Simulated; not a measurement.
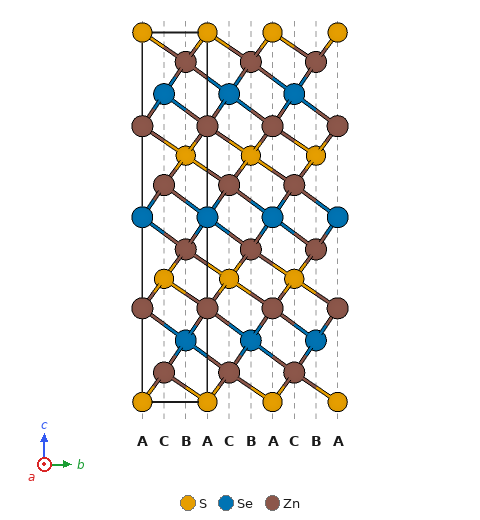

The picture looks along a close-packed row of the hexagonal mesh; c points upwards. The dashed lines mark the three columns A (0, 0), B (1/3, 2/3) and C (2/3, 1/3). The sequence starts with the first layer at or above the cell's origin.

Zn2SeS (space group R-3m, No. 166). Coordinates: the input geometry of an electronic-structure calculation (not necessarily at equilibrium); the starting structure was generated, so it need not be a known form of this composition.

List the layers of one repeat.

S(A) – Zn(C) – Se(B) – Zn(A) – S(C) – Zn(B) – Se(A) – Zn(C) – S(B) – Zn(A) – Se(C) – Zn(B) (twelve layers in 18.02 Å).

How are the S and Se layers alone stacked?

S and Se layers alone: ABCABC, the cubic close-packed type.

Which positions between or in the S and Se layers do the other atoms fill?

Zn: six octahedral sites, counted in one hexagonal cell.

Heights of the layers:

```
layer  atoms (column)  height (Å)  to next (Å)
    1            S(A)        0.00         1.44
    2           Zn(C)        1.44         1.57
    3           Se(B)        3.00         1.57
    4           Zn(A)        4.57         1.44
    5            S(C)        6.01         1.44
    6           Zn(B)        7.44         1.57
    7           Se(A)        9.01         1.57
    8           Zn(C)       10.58         1.44
    9            S(B)       12.01         1.44
   10           Zn(A)       13.45         1.57
   11           Se(C)       15.02         1.57
   12           Zn(B)       16.59         1.44
```

Timing: the PBE single point behind this (4 atoms in its input) took 1.8 s of wall time on 4 threads (processor not recorded). Command: `dft run input.yaml --threads 4 --pin off --max-ram 3686MiB --backend cpu --events-out ev --progress --plain --runs-dir out`. The program was a development build.
